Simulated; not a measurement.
# Si: molecular dynamics (part 5 of 5)

The same run, continued: Si (Fd-3m, 16 atoms in the cell); DFT PBE, scalar-relativistic, plane waves, PAW, no spin polarisation; cutoff 420 eV, 3×3×3 k-mesh, Fermi–Dirac smearing of 0.17 eV. The structure was built on a prototype by a generator; it need not be a known phase. It belongs to a series of runs on one base structure; here: dynamics from the start.

Geometry of the input (Å; fractional positions):
```
0.0000  5.4300  5.4300
5.4300  0.0000  5.4300
5.4300  5.4300  0.0000
Si 0.0000  0.0000  0.0000
Si 0.1250  0.1250  0.1250
Si -0.0000  0.0000  0.5000
Si 0.1250  0.1250  0.6250
Si -0.0000  0.5000  0.0000
Si 0.1250  0.6250  0.1250
Si -0.0000  0.5000  0.5000
Si 0.1250  0.6250  0.6250
Si 0.5000  -0.0000  0.0000
Si 0.6250  0.1250  0.1250
Si 0.5000  0.0000  0.5000
Si 0.6250  0.1250  0.6250
Si 0.5000  0.5000  0.0000
Si 0.6250  0.6250  0.1250
Si 0.5000  0.5000  0.5000
Si 0.6250  0.6250  0.6250
```

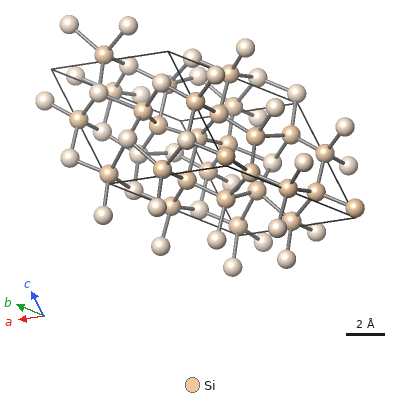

The geometry at step 171 of the log (ball-and-stick view of the cell of the calculation, seen at an oblique angle; neighbours outside the cell are drawn fainter).

Trajectory as extended XYZ, continued:
```
16
Lattice="0.0000 5.4300 5.4300 5.4300 0.0000 5.4300 5.4300 5.4300 0.0000" Properties=species:S:1:pos:R:3:forces:R:3 step=147 time_fs=294.0 energy=-10170.20636 temperature=1026.2
Si    0.4609    0.0658    0.1476    0.2371   0.8110  -0.3722
Si    1.7740    1.6252    1.3089    0.1016  -0.5502   0.3725
Si    3.0931    2.8317   -0.1783   -0.1563   1.1746   0.6460
Si    4.3287    4.3703    1.2788   -0.7768  -1.6212   0.9598
Si    2.6827    0.1258    2.8932    1.5886   0.2742   0.2586
Si    4.2168    1.2962    4.5169   -0.1538   0.2768  -2.2222
Si    5.3762    2.9004    2.9439   -0.1823   0.2828   0.3347
Si    6.8342    4.2348    4.2911   -0.1839  -0.2896   0.1037
Si    0.4744    2.7569    2.8291   -2.5229  -0.5676  -0.2088
Si    1.6047    4.2289    4.0416    1.8110   1.7840  -0.8473
Si    3.1147    5.9129    2.5274   -1.6491  -0.6020   0.7367
Si    4.4445    6.6912    4.2672    1.2219   0.5719  -0.7394
Si    3.0370    3.0631    5.4114    0.4310   0.2605   0.4559
Si    4.2473    4.1924    7.0932    0.6828   0.2692   0.2936
Si    5.8029    5.6331    5.9472   -0.4141  -0.0124  -0.6324
Si    6.9916    7.5374    6.8696   -0.0349  -2.0620   0.8608
16
Lattice="0.0000 5.4300 5.4300 5.4300 0.0000 5.4300 5.4300 5.4300 0.0000" Properties=species:S:1:pos:R:3:forces:R:3 step=151 time_fs=302.0 energy=-10169.94737 temperature=1129.0
Si    0.5004    0.0747    0.0253   -1.4452   1.0494   1.2945
Si    1.7778    1.6528    1.2943   -0.3356  -1.3560   0.2174
Si    3.0030    2.7635   -0.2358    1.1167   1.5291   0.7022
Si    4.3151    4.3397    1.3242   -0.1235  -1.0936  -0.4622
Si    2.7013    0.1205    2.8325    1.1523   0.3727   0.6040
Si    4.1929    1.3182    4.4252    0.0332   0.0756  -1.4622
Si    5.3318    2.8938    2.9590    0.2972   0.6126   0.3680
Si    6.8512    4.2648    4.3243   -0.3929  -0.6012  -0.7493
Si    0.5017    2.7381    2.8211   -2.6811  -0.1882   0.1580
Si    1.6245    4.2166    4.0653    2.3572   0.8881  -1.3947
Si    3.1423    5.9318    2.5261   -2.0903  -0.9503   0.1558
Si    4.4286    6.6177    4.2380    1.5002   1.1466   0.0227
Si    3.0783    3.0736    5.4731   -0.3496  -0.2458   0.3583
Si    4.3064    4.2652    7.0677   -0.1142  -1.1041   1.1561
Si    5.7831    5.5537    5.9832    0.3514   1.2116  -1.4621
Si    6.9110    7.4632    6.8866    0.7242  -1.3465   0.4934
16
Lattice="0.0000 5.4300 5.4300 5.4300 0.0000 5.4300 5.4300 5.4300 0.0000" Properties=species:S:1:pos:R:3:forces:R:3 step=155 time_fs=310.0 energy=-10169.76852 temperature=1171.0
Si    0.5376    0.1165   -0.0681   -1.9636   0.6655   1.3371
Si    1.7569    1.6722    1.2995   -0.3788  -1.6167   0.0047
Si    2.9488    2.7507   -0.2589    1.8946   1.1064   0.8500
Si    4.3097    4.3348    1.3335    0.2465  -0.8179  -1.0873
Si    2.7377    0.1242    2.7985    0.3999   0.4167   0.5911
Si    4.1373    1.3440    4.3234    0.6430  -0.1309  -0.3931
Si    5.2980    2.9258    3.0034    0.5977   0.7372  -0.0894
Si    6.8796    4.2848    4.3504   -0.4441  -0.6484  -1.4186
Si    0.4567    2.7469    2.7884   -2.1701   0.1129   0.8971
Si    1.7228    4.2026    4.0299    1.5094   0.7387  -1.3119
Si    3.1322    5.9281    2.5050   -1.8992  -0.9446   0.3298
Si    4.4246    6.5592    4.2554    1.0155   1.5891  -0.2410
Si    3.0772    3.0501    5.5181   -0.7525  -0.5836   0.4040
Si    4.3312    4.2957    7.0582   -0.9561  -2.1066   1.5594
Si    5.7676    5.4862    5.9808    0.9314   1.9598  -1.8429
Si    6.8053    7.3762    6.9021    1.3263  -0.4774   0.4109
16
Lattice="0.0000 5.4300 5.4300 5.4300 0.0000 5.4300 5.4300 5.4300 0.0000" Properties=species:S:1:pos:R:3:forces:R:3 step=159 time_fs=318.0 energy=-10169.98054 temperature=1260.3
Si    0.5418    0.1632   -0.1133   -1.5769   0.0215   0.6730
Si    1.7379    1.6923    1.3339   -0.5249  -1.5400  -0.3268
Si    2.9480    2.7568   -0.2457    1.8340   0.8778   1.0507
Si    4.3205    4.3385    1.3260    0.1094  -0.2080  -1.3332
Si    2.7926    0.1435    2.7846   -1.1787   0.0383   0.2949
Si    4.0790    1.3507    4.1829    1.5353   0.9069   1.4861
Si    5.2808    3.0054    3.0211    0.7263   0.1956  -0.3820
Si    6.8833    4.2788    4.3543   -0.2391  -0.2539  -1.3495
Si    0.3801    2.7633    2.7937   -1.1204   0.3587   1.2739
Si    1.8809    4.1930    3.9934   -0.6002   1.3433  -1.2967
Si    3.0461    5.9316    2.4756   -0.8466  -1.3822   0.6020
Si    4.4115    6.5624    4.2259    0.5864   1.6687  -0.4791
Si    3.0053    3.0555    5.5745    0.1726  -1.3757   0.3080
Si    4.3183    4.3247    7.0877   -0.6123  -2.4569   0.9089
Si    5.7317    5.5112    5.9592    0.7744   1.3783  -2.0525
Si    6.7707    7.3230    6.9147    0.9606   0.4279   0.6224
16
Lattice="0.0000 5.4300 5.4300 5.4300 0.0000 5.4300 5.4300 5.4300 0.0000" Properties=species:S:1:pos:R:3:forces:R:3 step=163 time_fs=326.0 energy=-10170.08595 temperature=1415.4
Si    0.5415    0.2005   -0.1503   -1.1948  -0.4743   0.1634
Si    1.7183    1.6579    1.3541   -0.8966  -0.6018  -0.3817
Si    2.9820    2.7883   -0.2003    1.2676   0.4339   0.9209
Si    4.3264    4.3240    1.2498    0.0714   0.4185  -0.8991
Si    2.8399    0.1940    2.7761   -2.4903  -1.3059  -0.3621
Si    4.0463    1.3745    4.0835    2.5077   1.9404   3.0940
Si    5.2758    3.0826    3.0320    0.0988  -0.4013  -0.9620
Si    6.8480    4.2243    4.3130    0.7417   0.5863  -0.7666
Si    0.3242    2.7959    2.8603    0.0511   0.2585   0.4508
Si    2.0424    4.1858    3.9398   -2.2285   1.6621  -1.2204
Si    2.9631    5.9026    2.4560    0.2654  -1.3794   0.4941
Si    4.4252    6.6122    4.1539    0.0474   1.4946  -0.2723
Si    2.9416    3.0680    5.6011    0.7871  -1.8227   0.6958
Si    4.2966    4.3161    7.1025    0.6438  -1.4915  -0.2375
Si    5.7528    5.5900    5.8671   -0.5828  -0.1796  -1.2263
Si    6.7366    7.3181    6.9456    0.9111   0.8621   0.5091
16
Lattice="0.0000 5.4300 5.4300 5.4300 0.0000 5.4300 5.4300 5.4300 0.0000" Properties=species:S:1:pos:R:3:forces:R:3 step=167 time_fs=334.0 energy=-10170.15023 temperature=1776.4
Si    0.5182    0.2210   -0.1695   -0.9669  -0.6278  -0.2152
Si    1.6977    1.6281    1.3253   -1.0094  -0.1853   0.2564
Si    3.0387    2.8094   -0.1324    0.3327  -0.0689   0.1504
Si    4.3144    4.2882    1.1620    0.6130   1.1229   0.1275
Si    2.8827    0.2218    2.7666   -2.4377  -1.2488  -0.2401
Si    4.0485    1.4432    4.0980    2.1606   1.7268   2.8821
Si    5.2969    3.1453    3.0478   -0.4807  -0.5935  -1.2467
Si    6.8904    4.2013    4.2868    1.1110   1.1805  -0.3387
Si    0.2971    2.8484    2.8923    0.9731   0.0523  -0.0855
Si    2.1536    4.2619    3.8488   -2.8921   0.1848   0.3288
Si    2.8847    5.8622    2.4005    1.4378  -0.4512   0.1113
Si    4.4055    6.6860    4.0970   -0.2921   1.0183  -0.4526
Si    2.8747    3.0892    5.6399    0.8242  -1.2721  -0.0116
Si    4.2805    4.2698    7.1233    1.2620  -0.3401  -1.1675
Si    5.7506    5.6695    5.7319   -0.9091  -0.8171   0.0398
Si    6.7259    7.3542    6.9919    0.2736   0.3191  -0.1385
16
Lattice="0.0000 5.4300 5.4300 5.4300 0.0000 5.4300 5.4300 5.4300 0.0000" Properties=species:S:1:pos:R:3:forces:R:3 step=171 time_fs=342.0 energy=-10169.96869 temperature=1628.8
Si    0.4441    0.1924   -0.1654   -0.2896  -0.1457  -0.6225
Si    1.6770    1.6070    1.2766   -0.9822  -0.4159   0.9362
Si    3.0771    2.8178   -0.0614   -0.7013  -0.5063  -1.0762
Si    4.3200    4.2589    1.0800    0.8988   1.8493   1.3893
Si    2.8875    0.2247    2.7749   -1.1563  -0.3455   0.1454
Si    4.0898    1.5685    4.1526    0.8762   0.1753   1.6336
Si    5.3314    3.1785    3.0118   -0.8194   0.1956  -0.5227
Si    6.9457    4.2414    4.2535    1.0297   0.8925  -0.1711
Si    0.3381    2.9107    2.8689    1.2550  -0.1130  -0.1531
Si    2.2078    4.3259    3.8319   -3.0529  -0.6990   1.2453
Si    2.8241    5.8402    2.3307    2.1282   0.2661   0.0398
Si    4.4222    6.8036    4.0583   -0.9994   0.7035  -1.2810
Si    2.8389    3.0784    5.6906    0.9629  -0.5407  -0.6725
Si    4.2871    4.2262    7.1104    1.1195   0.8310  -1.3466
Si    5.7340    5.7565    5.5593   -0.3211  -0.9208   1.8719
Si    6.7230    7.4448    7.0675    0.0521  -1.2263  -1.4159
16
Lattice="0.0000 5.4300 5.4300 5.4300 0.0000 5.4300 5.4300 5.4300 0.0000" Properties=species:S:1:pos:R:3:forces:R:3 step=174 time_fs=348.0 energy=-10169.65453 temperature=1664.0
Si    0.3772    0.1533   -0.1942    0.5561   0.4703  -0.7388
Si    1.6420    1.5786    1.2553   -0.5397  -0.4643   0.8078
Si    3.0963    2.8543   -0.0340   -1.6302  -1.5484  -1.4817
Si    4.3374    4.2504    1.0161    1.0103   2.3164   2.5090
Si    2.8747    0.2232    2.8113   -0.2435   0.1586  -0.2788
Si    4.1395    1.6405    4.1748    0.1578  -0.5670   1.1107
Si    5.3447    3.2184    2.9941   -0.8466   0.7796  -0.1012
Si    7.0069    4.2729    4.2365    0.2950   0.7321   0.0641
Si    0.4004    2.9541    2.8245    1.1760  -0.3649   0.1071
Si    2.1951    4.3302    3.8720   -2.6758  -0.2379   0.7923
Si    2.8135    5.8319    2.2911    1.9589   0.2677   0.4859
Si    4.4482    6.9135    4.0391   -1.4350   0.5312  -1.8439
Si    2.8841    3.0825    5.7239    0.4642  -0.6451  -0.7562
Si    4.3149    4.2083    7.1079    0.8232   1.7398  -1.1576
Si    5.7043    5.8040    5.4664    0.3291  -1.1448   2.6801
Si    6.7146    7.5031    7.1106    0.6001  -2.0233  -2.1989
16
Lattice="0.0000 5.4300 5.4300 5.4300 0.0000 5.4300 5.4300 5.4300 0.0000" Properties=species:S:1:pos:R:3:forces:R:3 step=178 time_fs=356.0 energy=-10169.47327 temperature=1923.5
Si    0.2783    0.1215   -0.2797    1.8634   1.2149  -0.5441
Si    1.5750    1.5705    1.2502    0.1857  -0.8663   0.0119
Si    3.1038    2.8776   -0.0101   -1.5824  -1.6463  -1.1071
Si    4.3889    4.2866    1.0022    0.0415   1.3898   2.7122
Si    2.8672    0.2444    2.8278    0.5710   0.6885  -0.7712
Si    4.2021    1.7062    4.1812   -0.6762  -1.0204   0.5951
Si    5.3394    3.2761    2.9835    0.0626   1.1650   0.1489
Si    7.1160    4.3114    4.2247   -1.1710   0.6013   0.4585
Si    0.5417    3.0419    2.7380    0.1977  -0.7740   0.8082
Si    2.1507    4.3325    3.9406   -1.8186   0.2002   0.6095
Si    2.8290    5.7471    2.2645    1.3445   1.1481   0.7467
Si    4.4832    7.0692    4.0012   -1.3042   0.1780  -2.1510
Si    2.9771    3.0676    5.7532   -0.1579  -0.5342  -0.4551
Si    4.3920    4.2470    7.1115    0.1780   2.2052  -1.2763
Si    5.6539    5.8713    5.4153    0.9805  -1.4763   2.5730
Si    6.6941    7.5286    7.1175    1.2854  -2.4735  -2.3593
16
Lattice="0.0000 5.4300 5.4300 5.4300 0.0000 5.4300 5.4300 5.4300 0.0000" Properties=species:S:1:pos:R:3:forces:R:3 step=182 time_fs=364.0 energy=-10169.50182 temperature=2200.4
Si    0.2474    0.1546   -0.3684    1.5126   0.8249   0.0628
Si    1.5049    1.5559    1.2323    1.0136  -1.0313  -0.5362
Si    3.1038    2.8597   -0.0319   -0.8459  -1.0164  -0.0432
Si    4.4031    4.3419    1.0472   -0.2501   0.4697   1.0778
Si    2.8790    0.3018    2.8353    0.8552   0.5641  -1.4881
Si    4.1934    1.7633    4.1476   -0.3958  -0.8557   0.3693
Si    5.3189    3.3688    2.9739    1.3954   0.5864   0.2582
Si    7.2487    4.3507    4.2310   -2.5804   0.5836   0.5547
Si    0.7164    3.1230    2.6686   -1.4515  -0.8514   0.8027
Si    2.1166    4.3343    3.9904   -0.5308   0.6026   0.9862
Si    2.8865    5.6732    2.2551    0.4131   2.0540   1.1461
Si    4.4779    7.2048    3.9128   -0.1516  -0.8982  -1.5498
Si    3.0818    3.0419    5.7915   -0.9544  -0.2518  -0.3413
Si    4.4907    4.3111    7.0789   -0.0526   2.1952  -0.8955
Si    5.6564    5.9465    5.4368    0.5998  -1.1783   1.0828
Si    6.6600    7.4950    7.0653    1.4234  -1.7974  -1.4864
16
Lattice="0.0000 5.4300 5.4300 5.4300 0.0000 5.4300 5.4300 5.4300 0.0000" Properties=species:S:1:pos:R:3:forces:R:3 step=186 time_fs=372.0 energy=-10169.09558 temperature=2133.6
Si    0.2589    0.2374   -0.4382    0.4123  -0.1072   0.4793
Si    1.4763    1.4858    1.1889    1.3562  -0.4305  -0.2101
Si    3.0835    2.8245   -0.0279   -0.3178  -0.5023   0.0056
Si    4.4024    4.3558    1.0804    0.2840   0.1597  -0.2715
Si    2.9122    0.3531    2.7997    0.6646  -0.1679  -1.5098
Si    4.1645    1.8309    4.0807   -0.1824  -0.9471   0.7320
Si    5.3072    3.4508    3.0255    2.3018   0.2528  -0.5888
Si    7.3027    4.3917    4.2383   -2.5668   0.5988   0.4631
Si    0.8995    3.1709    2.5983   -2.8044  -0.9959  -0.1198
Si    2.0735    4.3282    4.0418    0.7624   1.1500   1.3858
Si    2.9282    5.6363    2.2410   -0.3635   2.3660   1.6565
Si    4.4441    7.3447    3.7770    0.5183  -1.6001  -0.7162
Si    3.1653    3.0153    5.8373   -1.5111  -0.1667  -0.4421
Si    4.5894    4.3793    7.0100    0.0374   1.6716  -0.2829
Si    5.6674    5.9763    5.4191    0.0491  -0.7245  -0.3236
Si    6.6468    7.4145    6.9996    1.3600  -0.5569  -0.2575
16
Lattice="0.0000 5.4300 5.4300 5.4300 0.0000 5.4300 5.4300 5.4300 0.0000" Properties=species:S:1:pos:R:3:forces:R:3 step=190 time_fs=380.0 energy=-10168.53652 temperature=2247.3
Si    0.2826    0.3271   -0.4891   -0.5449  -0.7640   0.2817
Si    1.4766    1.4017    1.1610    1.2624   0.2144   0.3809
Si    3.0241    2.7831    0.0082    0.3954   0.0345  -0.8553
Si    4.3990    4.3514    1.0505    0.5188   0.1067  -0.3541
Si    2.9544    0.3716    2.7347    0.5085  -0.4797  -0.6460
Si    4.1308    1.9263    4.0350   -0.0618  -1.4236   0.6243
Si    5.3107    3.5403    3.0756    2.4121   0.2311  -1.3910
Si    7.2949    4.4699    4.2848   -1.8545   0.2264   0.0959
Si    1.0147    3.1667    2.5583   -2.9819  -0.6578  -0.5266
Si    2.0367    4.3117    4.1238    1.2315   1.2191   0.9877
Si    2.9782    5.6453    2.2523   -0.6204   1.9783   1.8137
Si    4.4037    7.4562    3.6225    0.3282  -1.7017   0.2757
Si    3.2226    2.9769    5.8785   -1.6890   0.1406  -0.0623
Si    4.6627    4.4746    6.9776   -0.1132   0.4087  -0.0264
Si    5.6724    5.9681    5.4039   -0.5068  -0.3900  -1.5626
Si    6.6285    7.2866    6.9439    1.7157   0.8570   0.9644
```

Key numbers:

| quantity | value |
| --- | --- |
| outcome | finished |
| mean temperature over the second half | 1275 K |
| trajectory | 190 steps, 380 fs |
| ensemble | nvt_langevin |
| temperature in the input | 300.0 K |
| time step | 2 fs |
| space group of the start (tolerance 0.01 Å) | Fd-3m (227) |
| electrons treated | 64 |
| potential energy (free energy of the electrons) (last step) | −10168.5365 eV |
| Fermi energy (last step) | 6.483 eV |
| largest force (length of the vector) (last step) | 3.099 eV/Å |
| wall time | 26 min (CPU time 51 min) |
| peak memory | 0.89 GiB |

Notes:

So short a trajectory is not equilibrated. The logged temperature at the start can lie below the typed one, since it is counted over all degrees of freedom. The thermostat's set value was ramped during the run, so the run isn't at equilibrium.

Hardware: 2 threads of Intel Xeon Platinum 8488C (Sapphire Rapids). The host was shared, and the program was a development build.
